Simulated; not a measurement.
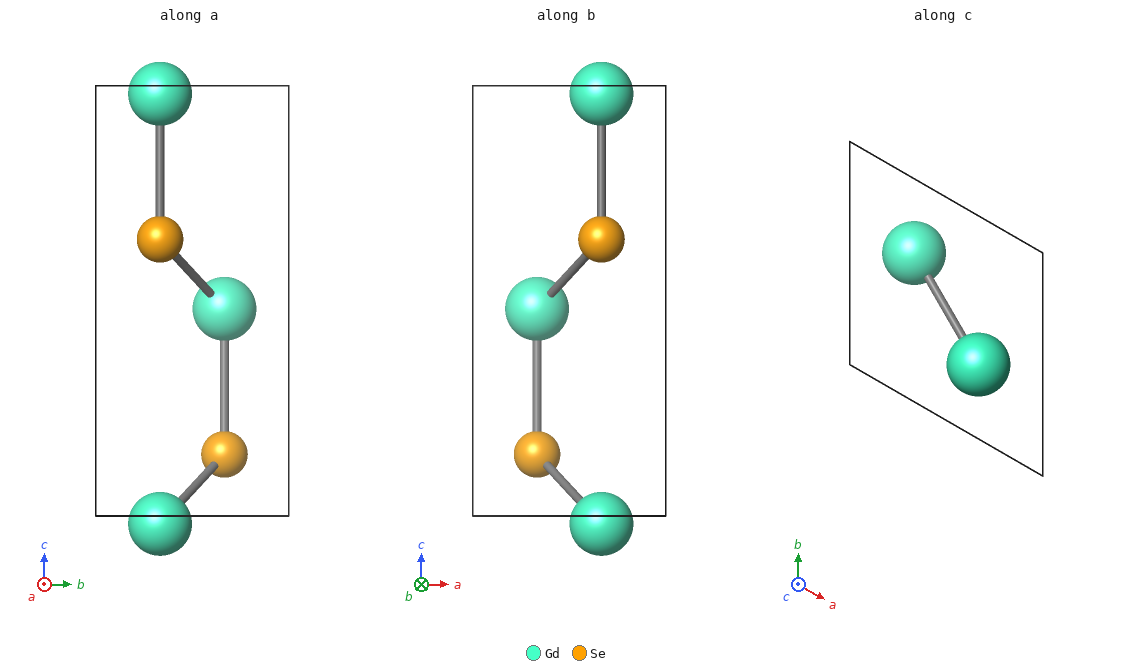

An orthographic ball-and-stick view of the structure, along the a axis, along the b axis and along the c axis. The wireframe shows the conventional unit cell.

Lattice parameters: a = 4.3315 Å, b = 4.3315 Å, c = 8.3515 Å, α = 90.000°, β = 90.000°, γ = 120.000°.

Q: From the views, write a CIF in P1 with every atom of the cell, with free fractional coordinates to two decimals.

A:
```cif
data_structure
_symmetry_space_group_name_H-M 'P 1'
_symmetry_Int_Tables_number 1
_cell_length_a 4.3315
_cell_length_b 4.3315
_cell_length_c 8.3515
_cell_angle_alpha 90.000
_cell_angle_beta 90.000
_cell_angle_gamma 120.000
_cell_volume 135.70
loop_
_atom_site_label
_atom_site_type_symbol
_atom_site_fract_x
_atom_site_fract_y
_atom_site_fract_z
_atom_site_occupancy
Gd1 Gd 0.6667 0.3333 0.98 1
Gd2 Gd 0.3333 0.6667 0.48 1
Se1 Se 0.6667 0.3333 0.64 1
Se2 Se 0.3333 0.6667 0.14 1
```

Source of the structure: a structure type filled with these elements by a generator (whether the compound takes this form wasn't checked). The geometry is the end of a relaxation with DFT PBE, scalar-relativistic, plane waves, PAW.

Time and hardware: the PBE cell relaxation behind this (4 atoms in its input) took 10 min on 2 threads of Arm Neoverse V2, with a peak memory of 0.79 GiB. Command: `dft run input.yaml --threads 2 --pin off --max-ram 2662MiB --backend cpu --events-out ev --progress --plain --runs-dir out`. The host was shared, so the time is rough. The program was a development build.
